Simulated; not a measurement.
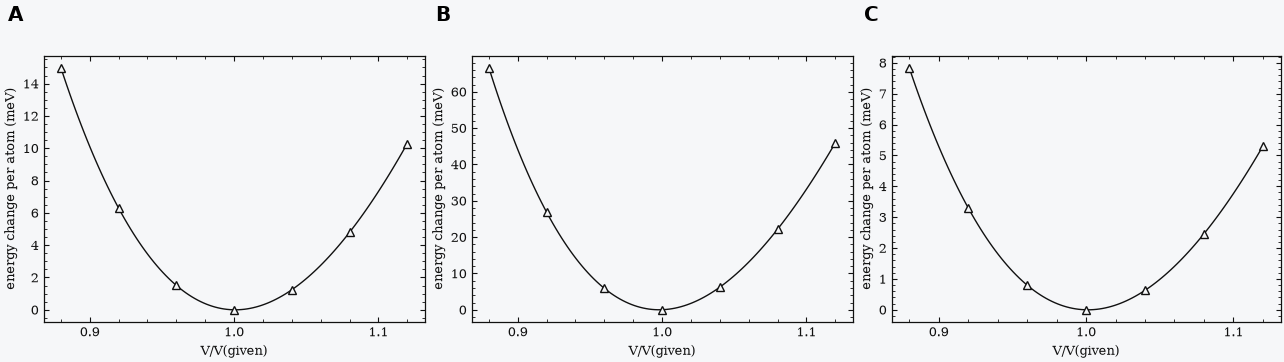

Each panel shows the energy change per atom against V/V(given) for one of these solids: Al, P6/mmm (No. 191), 16.8 Å³/atom; Li, P6/mmm (No. 191), 20.2 Å³/atom; Rb, Fd-3m (No. 227), 130.6 Å³/atom.

Calculation: plane-wave DFT, scalar-relativistic PAW made under PBE with cores redone for the functional, no dispersion; the given relaxed cell is scaled uniformly, energy at zero smearing counts from the unscaled cell, pressure at the given Fermi-Dirac smearing is positive in compression. Level: PBEsol, no spin polarisation.

**Match the panels to the solids.**

A is Li (energy change per atom from 0.00 meV to 14.98 meV, V0 20.24 Å³/atom, B0 13.5 GPa); B is Al (energy change per atom from 0.00 meV to 66.59 meV, V0 16.81 Å³/atom, B0 72.2 GPa); C is Rb (energy change per atom from 0.00 meV to 7.84 meV, V0 130.8 Å³/atom, B0 1.09 GPa).

Run times: 21 timed runs behind this (PBEsol equation of state; inputs of 2 to 3 atoms) needed 0.87 to 1.9 s of wall time each (median 1.4 s), on 2 threads of Arm Neoverse V2 or Intel Xeon Platinum 8259CL (Skylake/Cascade Lake), where recorded. Some hosts were shared, and the program was a development build.
